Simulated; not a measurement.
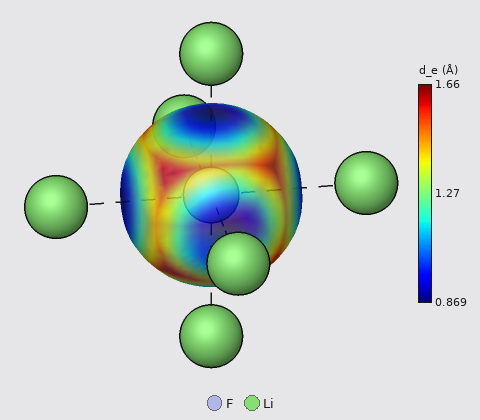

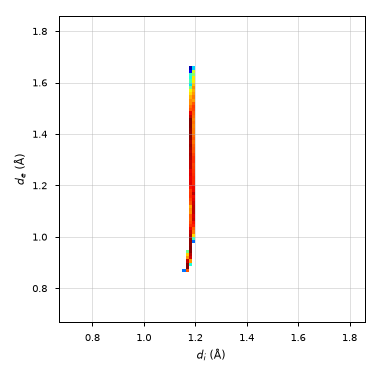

Hirshfeld surface computed for one F atom in LiF (Fm-3m), coloured by d_e. Dashed lines lead to the closest neighbours outside. The second picture is its fingerprint plot, coloured by area on a logarithmic scale (blue little, red much).

The surface is where the fragment's share of the procrystal density (the sum of the densities of spherically averaged neutral Hartree-Fock atoms) equals one half. d_i and d_e are the distances from the surface to the nearest nucleus inside and outside.

Origin of the cell: coordinates from a relaxation with DFT PBE, scalar-relativistic, plane waves, PAW; the starting structure was generated, so it need not be a known form of this composition.

```xyz
8
Lattice="4.0690 0.0000 0.0000 0.0000 4.0690 0.0000 0.0000 0.0000 4.0690" Properties=species:S:1:pos:R:3 pbc="T T T"
Li    2.0345    0.0000    0.0000
F     0.0000    0.0000    0.0000
Li    2.0345    2.0345    2.0345
F     0.0000    2.0345    2.0345
Li    0.0000    0.0000    2.0345
F     2.0345    0.0000    2.0345
Li    0.0000    2.0345    0.0000
F     2.0345    2.0345    0.0000
```

**What is the shortest distance from the fragment to an atom outside it?**

F–Li, 2.03 Å.

**How is the surface shared among contacts (nearest atom inside ··· nearest atom outside)?**

F···Li 100 %. The surface faces 6 neighbours with more than 2 % of its area each: 6 Li.

**Give the size and shape of the surface.**

It encloses about 7.0 Å³, has an area of about 18 Å² and a globularity of 1.00 (1 for a sphere).

**Where does the fingerprint reach closest to the origin?**

The smallest d_i + d_e is about 2.0 Å, which belongs to the shortest contact, F···Li at 2.03 Å; d_e runs from 0.87 to 1.66 Å.

Time and hardware: the PBE cell relaxation behind this (2 atoms in its input) took 1.6 s on one thread of Arm Neoverse V2, with a peak memory of 0.26 GiB. Command: `dft run input.yaml --threads 1 --pin off --max-ram 2560MiB --backend cpu --events-out ev --progress --plain --runs-dir out`. The host was shared, and the program was a development build.
